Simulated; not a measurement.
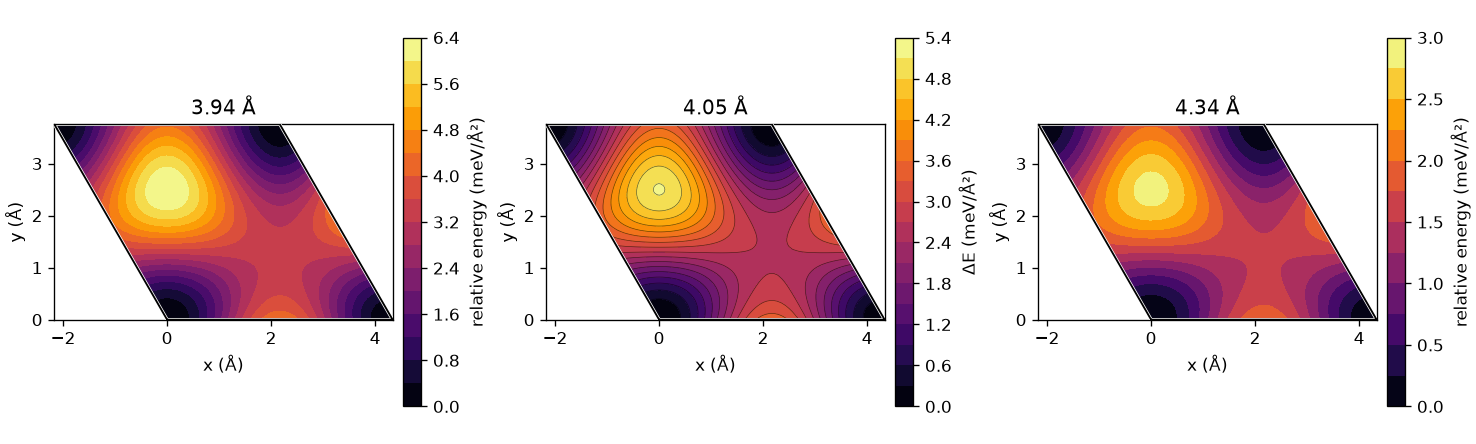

Three maps of one series, each from its own lowest grid point and on its own colour scale; the layer distance changes from map to map. A bilayer of two InAs sheets of the honeycomb type (4 atoms in the cell). The upper layer of a bilayer is slid over the lower one; relaxed at each slide: nothing; the origin of the map has As4 above In1. Places are given modulo a cell vector. The map is drawn in real space over the plane of the slide. The scan uses a 9 × 9 grid. Energies are in meV/Å², from the lowest grid point. At a held distance the lowest stacking need not be the one that binds best once the distance relaxes. All numbers below come from DFT PBE+D3(BJ), scalar-relativistic, plane waves, PAW. Settings: cutoff 420 eV, k-mesh 6×6×1, gaussian smearing 0.05 eV, no spin polarisation.

The picture shows filled contours, the outline of one cell of the plane. Between grid points the surface is interpolated.

The span runs from the lowest to the highest grid point; passes are read from the interpolated surfaces.

| layer distance | lowest grid point | span (meV/Å²) | easiest pass (meV/Å²) |
| --- | --- | --- | --- |
| 3.94 Å | As above In | 6.37 | 3.3 |
| 4.05 Å | As above In | 5.12 | 2.7 |
| 4.34 Å | As above In | 2.85 | 1.5 |

One more map of the series was computed, for the layer distance 4.14 Å. What do you expect for it?

Answer. A straight line of ln(span) against the layer distance through the 3 maps has the slope −2.0 per Å (a decay length of 0.50 Å) and gives 4.27 meV/Å² at 4.14 Å. The computed span is 4.28 meV/Å², above the fit by 0 %. The lowest grid point is As above In, as for 3.94 Å, 4.05 Å and 4.34 Å. The easiest pass out of the lowest well is about 2.2 meV/Å².

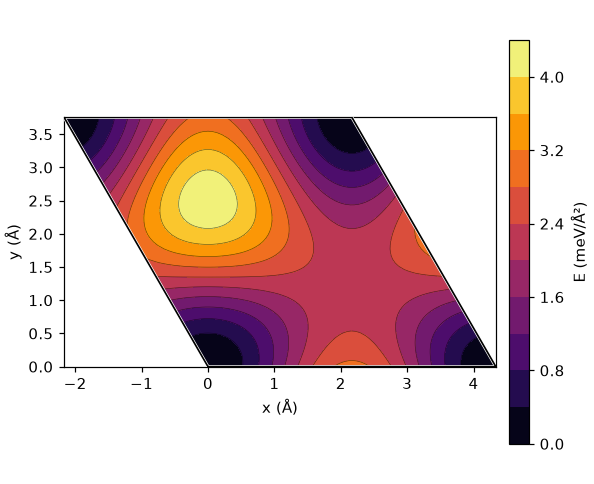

The map for 4.14 Å.

PAW datasets: the set soft_1.

Timing: 4 timed runs behind this (inputs of 4 atoms) took 4.5 to 8.9 min of wall time each, on one thread of various Arm Neoverse processors. Launch command: `dft run input.yaml --threads 1 --pin off --max-ram 3072MiB --backend cpu --events-out ev --progress --plain --runs-dir out`. The hosts were shared, and the program was a development build.
